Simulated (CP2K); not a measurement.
# TiP: what the fields show

The calculation's input:

```
&GLOBAL
  PROJECT tip_scf
  RUN_TYPE ENERGY_FORCE
  PRINT_LEVEL LOW
&END GLOBAL
&FORCE_EVAL
  METHOD QS
  STRESS_TENSOR ANALYTICAL
  &DFT
    BASIS_SET_FILE_NAME BASIS_MOLOPT_UZH
    POTENTIAL_FILE_NAME POTENTIAL_UZH
    &MGRID
      CUTOFF 450
      REL_CUTOFF 60
      NGRIDS 5
    &END MGRID
    &QS
      METHOD GPW
      EPS_DEFAULT 1.0E-10
    &END QS
    &KPOINTS
      SCHEME MONKHORST-PACK 8 8 8
      GAMMA_CENTERED T
      SYMMETRY T
      SYMMETRY_BACKEND SPGLIB
    &END KPOINTS
    &SCF
      SCF_GUESS ATOMIC
      EPS_SCF 1.0E-6
      MAX_SCF 100
      ADDED_MOS 13
      CHOLESKY OFF
      EPS_EIGVAL 1.0E-7
      &DIAGONALIZATION ON
        ALGORITHM STANDARD
      &END DIAGONALIZATION
      &MIXING ON
        METHOD BROYDEN_MIXING
        ALPHA 0.4
        BETA 1.5
        NBUFFER 8
      &END MIXING
      &SMEAR ON
        METHOD FERMI_DIRAC
        ELECTRONIC_TEMPERATURE [K] 580.226
      &END SMEAR
    &END SCF
    &XC
      &XC_FUNCTIONAL PBE
      &END XC_FUNCTIONAL
    &END XC
    &PRINT
      &KPOINTS ON
      &END KPOINTS
      &MULLIKEN ON
      &END MULLIKEN
      &MO ON
        ENERGIES T
        OCCUPATION_NUMBERS T
        &EACH
          QS_SCF 0
        &END EACH
        ADD_LAST NUMERIC
      &END MO
      &LOWDIN ON
      &END LOWDIN
      &HIRSHFELD ON
        SHAPE_FUNCTION DENSITY
      &END HIRSHFELD
      &E_DENSITY_CUBE ON
        STRIDE 1
      &END E_DENSITY_CUBE
      &V_HARTREE_CUBE ON
        STRIDE 1
      &END V_HARTREE_CUBE
      &ELF_CUBE ON
        STRIDE 1
      &END ELF_CUBE
    &END PRINT
  &END DFT
  &SUBSYS
    &CELL
      A 3.9248668997 0.0000000000 0.0000000000
      B 1.9624334498 3.3990344416 0.0000000000
      C 1.9624334498 1.1330114805 3.2046404042
      PERIODIC XYZ
    &END CELL
    &COORD
      Ti  3.9692571443 2.3054698888 1.5816727040
      P   1.9637227686 1.1351630693 0.8481721758
    &END COORD
    &KIND Ti
      BASIS_SET TZVP-MOLOPT-PBE-GTH-q12
      POTENTIAL GTH-PBE-q12
    &END KIND
    &KIND P
      BASIS_SET TZVP-MOLOPT-PBE-GTH-q5
      POTENTIAL GTH-PBE-q5
    &END KIND
    &PRINT
      &ATOMIC_COORDINATES ON
      &END ATOMIC_COORDINATES
      &CELL ON
      &END CELL
    &END PRINT
  &END SUBSYS
  &PRINT
    &FORCES ON
    &END FORCES
    &STRESS_TENSOR ON
    &END STRESS_TENSOR
  &END PRINT
&END FORCE_EVAL
```

Command:

```sh
OMP_NUM_THREADS=1 cp2k.psmp -i tip_scf.inp -o tip_scf.out
```

Below, planes, directions and counts refer to the conventional cell (a = 3.92 Å, b = 3.92 Å, c = 3.92 Å, α = 60.00°, β = 60.00°, γ = 60.00°).

Space group P1; a generated structure, not necessarily the stable one; changed on purpose from its base cell (atoms moved at random by about 0.05 A); not relaxed (largest force 0.8 eV/Å).

Theory: CP2K, Kohn-Sham DFT of a periodic cell, PBE, GTH-PBE with UZH-TZVP basis.

In a pseudopotential calculation such maps are meaningful between the atoms, not at the nuclei.

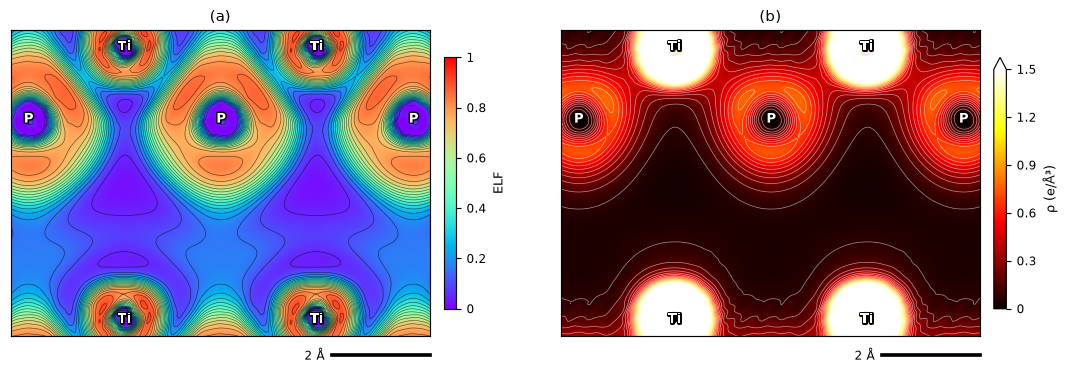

Figure 1. (a) ELF; (b) valence charge density (pseudo) on the (101̄) plane of the conventional cell.

### Describe what can be read from this map.

- Atoms in the plane: Ti and P.
- Ti–P (2.44 Å): ρ is about 0.45 e/Å³ halfway; the ELF peaks at about 0.85 in the valence shell of P, 0.9 Å from its nucleus, and is about 0.55 at the midpoint.
- Between the atoms the lowest density in this plane is 0.03 e/Å³.
- The features right at Ti lie inside the core regions, where the map follows smoothed inner orbitals and isn't to be read closely.

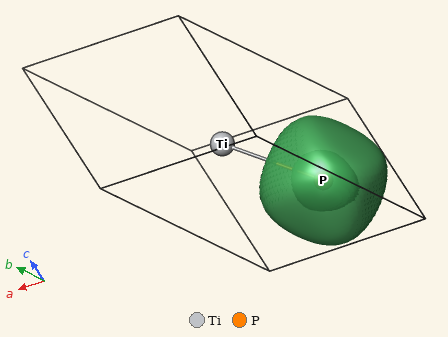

Figure 2. Isosurface of the electron localisation function at 0.7 (green), seen at an oblique angle. Core shells and regions of very low density are left out. Sticks mark near contacts.

### What do the ELF domains correspond to?

The surface consists of one region wrapped around P (its valence shell), counted in one cell of 2 atoms. Any copies at cell faces, edges or corners count once. Along the contacts the grid gives the following. Ti–P (2.35 Å): the ELF peaks at about 0.85 in the valence shell of P, 0.9 Å from its nucleus, and is about 0.55 at the midpoint.

Time and hardware: the PBE single point behind this (2 atoms in its input) took 56 s (wall time) on one thread of Arm Neoverse V2. The host was shared with other jobs.
